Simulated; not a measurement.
```yaml
crystal:
  lattice:
    - [0.00000, 2.73826, 2.73783]
    - [0.00000, -2.73826, 2.73783]
    - [2.55532, 0.00000, 0.00000]
  atoms:
    - { symbol: Ga, position: [0.00000, 0.00000, 0.00000] }
    - { symbol: As, position: [0.50000, 0.50000, 0.00000] }
```

Space group P4/mmm; a generated structure, not necessarily the stable one.

Level of theory: Kohn-Sham DFT of a periodic cell, PBE with D3(BJ), built-in PAW.

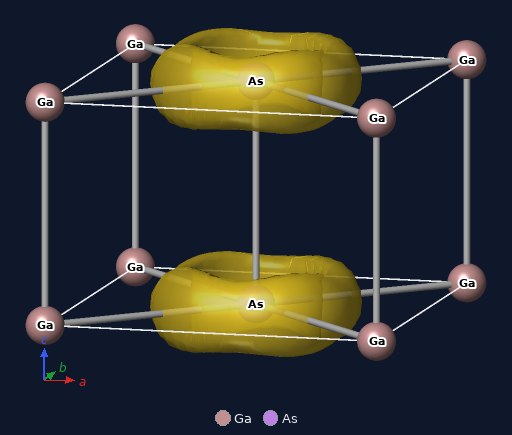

GaAs. Isosurface of the ELF at 0.65 (yellow), seen slightly off an axis. Only the valence region is drawn (cores and ρ < 0.01 e/Å³ removed). Sticks mark near contacts.

Core electrons are frozen (PAW), and the valence fields are smoothed inside the atomic spheres.

**What do the ELF domains correspond to?**

The ELF exceeds this value in one region wrapped around As (its valence shell), counted in one cell of 2 atoms. Regions shared between cells count once.

Values along the shortest contacts:
Ga–Ga (2.56 Å): the ELF peaks at about 0.60 between the atoms. As–As (2.56 Å): the ELF is about 0.60 at the midpoint.

**Does the calculation give a band gap?**

It has no gap at the Fermi level in this calculation.

Timing: a run of the PBE+D3(BJ) cell relaxation behind this (2 atoms in its input) took 3.1 min of wall time on 2 threads of Intel Xeon at 2.7 GHz, with a peak memory of 0.45 GiB. Command: `dft run input.yaml --threads 2 --pin off --max-ram 5632MiB --backend cpu --events-out ev --progress --plain --runs-dir out`. The host was shared with other jobs. The program was a development build.
